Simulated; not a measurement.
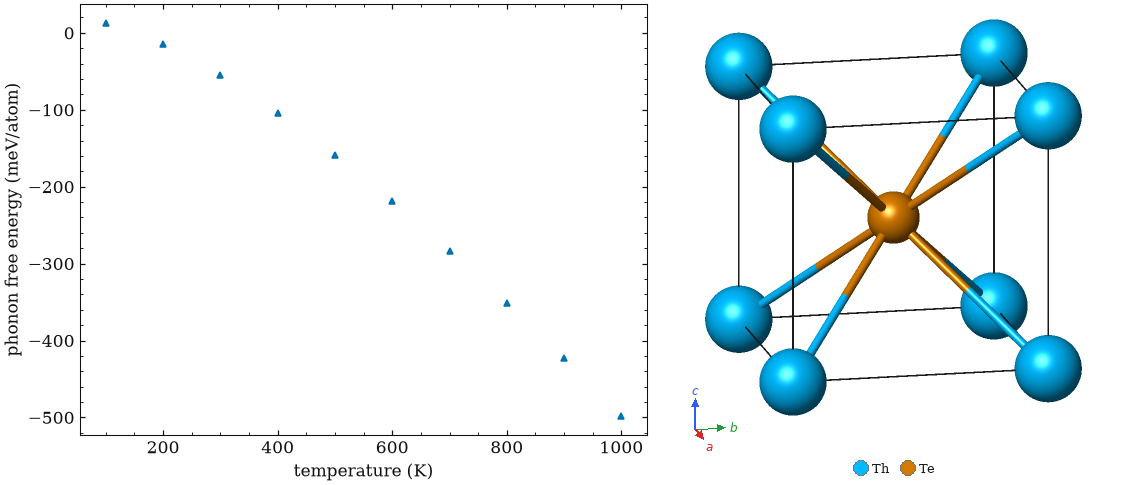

The picture above shows the phonon free energy against temperature for ThTe, space group Pm-3m (No. 221) (cell built by us, not taken from a database). The conventional cell is drawn beside the plot.

Cell as given: a = 3.797 Å, b = 3.797 Å, c = 3.797 Å, α = 90.00°, β = 90.00°, γ = 90.00°; 2 atoms.

Method: plane-wave density functional theory, PAW datasets, Gaussian smearing 0.15 eV: harmonic lattice thermodynamics at fixed volume from displacements in the supercell given. Level: PBEsol, no spin polarisation.

```json
{"setting": "PAW set", "value": "soft_2"}
{"setting": "wave cutoff", "value": "420 eV"}
{"setting": "symmetry use", "value": "detected"}
{"setting": "k mesh of unit cell", "value": "10×10×10"}
{"setting": "supercell", "value": "(2, 2, 2)"}
```

**How does the phonon free energy vary with temperature?**

It falls from 12 meV/atom at temperature 100 K to −498 meV/atom at 1000 K.

**What does the calculation give for the zero point phonon energy?**

19.4 meV/atom.

Limits of the calculation: a metal or a gap under 0.1 eV, low and unstable modes depend on mesh and smearing.

Cost: the PBEsol phonon run behind this took 84 s of wall time on 4 threads of Arm Neoverse V1, with a peak memory of 2.1 GiB. The command was `dft run input.yaml --threads 4 --pin off --max-ram 8192MiB --backend cpu --events-out ev --progress --plain --runs-dir out`. The host was shared, and the program was a development build.
